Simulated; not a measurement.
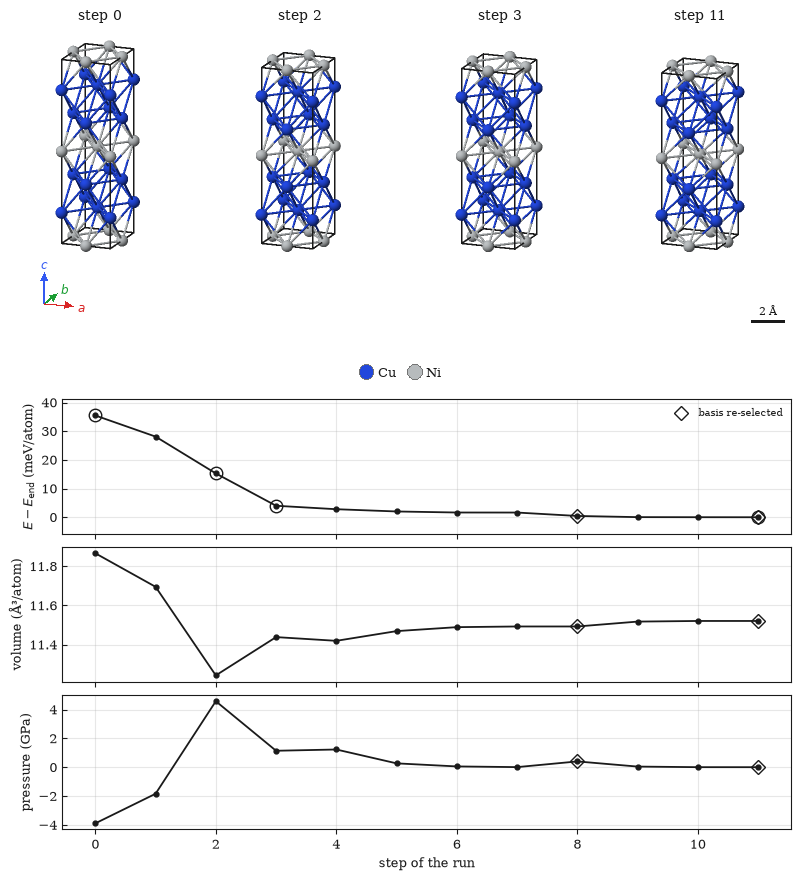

Frames of a relaxation of a crystal of Cu₂Ni (a generated structure, set up in Fmmm), marked on the history of the run. The picture is a ball-and-stick view of the conventional cell (4 times the calculation's cell), seen slightly off an axis. Lengths and directions refer to the drawn axes.

Computed with an electronic-structure code, DFT PBE, scalar-relativistic, plane waves, PAW. Settings: plane-wave cutoff 420 eV; k-point mesh 20 × 20 × 20; occupations gaussian; smearing width 0.1 eV; collinear spin; cell and atoms relaxed; force threshold 0.01 eV/Å; at most 80 steps.

Describe the path.

After 9 accepted moves (11 points after the start) the energy has fallen by 35.5 meV per atom. The largest force component goes from 0.29 to 0.0011 eV/Å. The pressure goes from −3.89 to 0.01 GPa. The SCF was repeated twice at an unchanged geometry on a basis and grid sized afresh for the cell, which shifted the energy by 1.2 meV per atom at most. The largest moves relative to the cell, 0.024 Å, are those of Cu atoms. Ni stays in place. The volume changes by −2.9 %, with a 3.182 → 3.587 Å (+12.7 %), b 3.862 → 3.588 Å (−7.1 %), c 11.587 → 10.742 Å (−7.3 %). Some distances before and after: Cu–Ni 2.731 → 2.517 Å, Cu–Cu 2.731 → 2.569 Å, Cu–Cu 2.502 → 2.569 Å, Cu–Cu 2.502 → 2.537 Å. The space group (tolerance 0.01 Å) goes from Fmmm (No. 69) to I4/mmm (No. 139). The program noted that the starting moments weren't kept. Energy changes below include the shifts from bases selected anew. From step 0 to 2: Cu atoms move most (0.04 Å), volume −5.3 %, energy −20.2 meV per atom. From step 2 to 3: volume +1.7 %, energy −11.3 meV per atom. From step 3 to 11: volume +0.7 %, energy −4.0 meV per atom.

The PBE cell relaxation behind this (3 atoms in its input) needed 20 min of wall time on 4 threads of Arm Neoverse N1, with a peak memory of 2.1 GiB. Launch command: `dft run input.yaml --threads 4 --pin off --max-ram 8192MiB --backend cpu --events-out ev --progress --plain --runs-dir out`. The host was shared, so the time is rough. The program was a development build.
